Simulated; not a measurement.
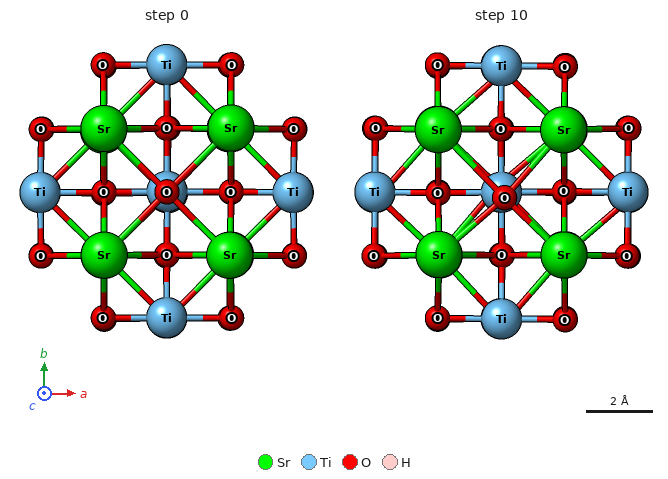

The structure of a defect cell of composition Sr₈Ti₈O₂₃H (cell charge −1) before (left) and after (right) a relaxation, at one scale.

A ball-and-stick model of the atoms within 5.0 Å of the atom that moves most (axes of the cell of the calculation (origin shifted)), seen along the c axis.

These are results of DFT, PBEsol, PAW, plane waves, not measurements.

Input
```yaml
crystal:
  lattice:
    - [7.782821, 0.000000, 0.000000]
    - [0.000000, 7.782821, 0.000000]
    - [0.000000, 0.000000, 7.782821]
  atoms:
    - { symbol: Sr, position: [0.998506, 0.000121, 0.998773] }
    - { symbol: Sr, position: [0.002187, 0.003572, 0.498529] }
    - { symbol: Sr, position: [0.000263, 0.501732, 0.999152] }
    - { symbol: Sr, position: [0.997051, 0.500641, 0.501993] }
    - { symbol: Sr, position: [0.497978, 0.995100, 0.001732] }
    - { symbol: Sr, position: [0.499736, 0.001445, 0.498940] }
    - { symbol: Sr, position: [0.500306, 0.500475, 0.997325] }
    - { symbol: Sr, position: [0.501202, 0.500996, 0.499461] }
    - { symbol: Ti, position: [0.249664, 0.244851, 0.252266], spin: 0.667 }
    - { symbol: Ti, position: [0.252450, 0.255593, 0.749252], spin: 0.667 }
    - { symbol: Ti, position: [0.247237, 0.749028, 0.254770] }
    - { symbol: Ti, position: [0.248015, 0.749147, 0.749099] }
    - { symbol: Ti, position: [0.747839, 0.254223, 0.252136] }
    - { symbol: Ti, position: [0.748093, 0.252795, 0.752598] }
    - { symbol: Ti, position: [0.749227, 0.752941, 0.249771] }
    - { symbol: Ti, position: [0.751160, 0.748274, 0.750055] }
    - { symbol: O, position: [0.253621, 0.256072, 0.001790] }
    - { symbol: O, position: [0.248373, 0.746707, 0.996724] }
    - { symbol: O, position: [0.256659, 0.747535, 0.500323] }
    - { symbol: O, position: [0.751823, 0.249141, 0.997237] }
    - { symbol: O, position: [0.752524, 0.251332, 0.501297] }
    - { symbol: O, position: [0.750790, 0.743963, 0.997991] }
    - { symbol: O, position: [0.749140, 0.751299, 0.498471] }
    - { symbol: O, position: [0.004286, 0.253317, 0.250591] }
    - { symbol: O, position: [0.998393, 0.252357, 0.749126] }
    - { symbol: O, position: [0.003153, 0.751977, 0.249778] }
    - { symbol: O, position: [0.002325, 0.750431, 0.749469] }
    - { symbol: O, position: [0.497601, 0.253263, 0.249240] }
    - { symbol: O, position: [0.500716, 0.248241, 0.747920] }
    - { symbol: O, position: [0.501137, 0.750349, 0.255984] }
    - { symbol: O, position: [0.497950, 0.745664, 0.751464] }
    - { symbol: O, position: [0.252537, 0.997968, 0.251746] }
    - { symbol: O, position: [0.254067, 0.999290, 0.752960] }
    - { symbol: O, position: [0.252066, 0.497837, 0.250597] }
    - { symbol: O, position: [0.252185, 0.500694, 0.751807] }
    - { symbol: O, position: [0.747273, 0.003611, 0.252155] }
    - { symbol: O, position: [0.753932, 0.002795, 0.748182] }
    - { symbol: O, position: [0.749583, 0.502779, 0.249500] }
    - { symbol: O, position: [0.746347, 0.499280, 0.750847] }
    - { symbol: H, position: [0.250094, 0.246950, 0.497747], spin: 0.667 }
  symmetry: { detect: false }
kpoints:
  mp_grid: { grid: [1, 1, 1], shift: [0.25, 0.25, 0.25] }
hamiltonian:
  xc: pbesol
total_charge: -1
magnetization:
  spin_polarized: true
scf:
  occupations: { method: fermi_dirac, width: 0.01 }
relax:
  f_tol: 0.03
  max_steps: 80
  escape_saddle: false
  adjacent_minimum: "off"
output:
  forces: true
  eigenvalues: true
  populations: true
  charged_corrections: { epsilon: 300 }
```

Run as
```bash
dft run in.yaml --threads 8 --pin off --max-ram 118750MiB --runs-dir r --events-out ev --progress --plain --backend cuda --devices 0, --max-vram 170GiB
```

Summarise the run.

Answer. The atom that moves furthest is O22 (0.27 Å along [−1 2 0]). Largest moves by element: O 0.27 Å, H 0.17 Å, Ti 0.09 Å, Sr 0.07 Å. The lattice vectors keep their values. Some distances before and after: Sr5–O22 2.774 → 2.536 Å, Sr3–O22 2.706 → 2.938 Å, Sr7–O35 2.717 → 2.936 Å, Sr4–O23 2.744 → 2.543 Å. Bond angles that change, for instance: Ti13–O38–Ti15 179.2° → 168.1°, Ti15–O22–Ti16 176.9° → 166.9°, Ti11–O18–Ti12 178.9° → 169.5°. After 10 geometry steps the energy has fallen by 0.676 eV per cell of the calculation. Largest force component: 2.5 eV/Å at the start, 0.021 eV/Å at the end. The run took 21 s on 1 × NVIDIA GB200 with 8 threads of Arm Neoverse-V2, peak memory 1.7 GiB.

Limits of the set-up: the periodic images lie only 7.8 Å apart, so the values are limited by the cell's size; the cell is charged, on a uniform background, and energies carry no finite-size correction.
